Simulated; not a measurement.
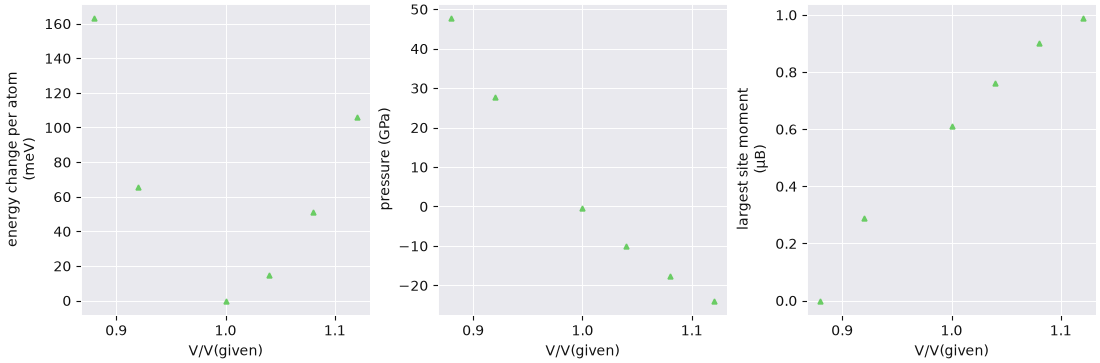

The figure shows the energy change per atom, pressure and largest site moment against V/V(given) for Mn, space group Im-3m (No. 229).

Starting cell:
```
Mn
1.0
    -1.37846    1.37846    1.37846
     1.37846   -1.37846    1.37846
     1.37846    1.37846   -1.37846
Mn
1
Direct
  0.00000 0.00000 0.00000
```

Computed with an electronic-structure code: plane-wave DFT, scalar-relativistic PAW made under PBE with cores redone for the functional, no dispersion; the given relaxed cell is scaled uniformly, energy at zero smearing counts from the unscaled cell, pressure at the given Fermi-Dirac smearing is positive in compression. Level: PBEsol, spin-polarised.

- wave cutoff: 420 eV
- smearing width: 0.05 eV
- k mesh: 18×18×18

V(given) is 10.48 Å³/atom.

The point at V/V(given) 0.96 is left out of the plot. What does the calculation give there?

| V/V(given) | energy change per atom (meV) | pressure (GPa) | largest site moment (μB) |
| --- | --- | --- | --- |
| 0.96 | 14 | 11.97 | 0.45 |

Limits of the calculation: search for a lower magnetic state is off.

Cost: 7 timed runs behind this (PBEsol equation of state) took 4.8 to 8.2 s of wall time each (median 7 s), on 2 threads of Arm Neoverse V1. The hosts were shared, so the times are rough. The program was a development build.
